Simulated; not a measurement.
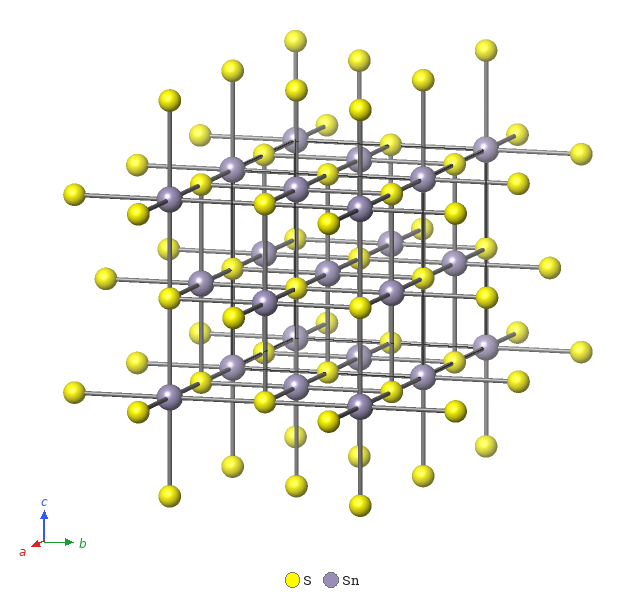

Shown here is a ball-and-stick view of the crystal, taken slightly off an axis. A 2×1×1 array of cells is drawn; the drawn cell (a repeat of the simulation cell) has the solid edges. Some neighbours outside the box are added.

SnS, a = 5.93 Å, b = 5.81 Å, c = 5.81 Å, α = 90.00°, β = 90.00°, γ = 90.00°.

Electronic-structure method: DFT, PBE, plane waves, PAW. Parameters: a 420 eV plane-wave basis, k-points about 0.23 Å⁻¹ apart, Fermi-Dirac smearing of 0.02 eV, no spin polarisation.

Question: Predict the gap.

Answer: No gap: in this calculation bands cross the Fermi level.

Question: Would the cell expand or shrink if it could?

Answer: The computed pressure is 0.0 GPa, close to zero. The stress isn't hydrostatic: its largest component is 1.6 GPa in size.

Its origin is a structure type filled with these elements by a generator (whether the compound takes this form wasn't checked). The cell was then strained or its atoms displaced on purpose. A calculation with the program used it as input.

Run time: the PBE single point behind this (2 atoms in its input) took 1.1 s of wall time on 4 threads (processor not recorded). Launch command: `dft run input.yaml --threads 4 --pin off --max-ram 3686MiB --backend cpu --events-out ev --progress --plain --runs-dir out`. The program was a development build.
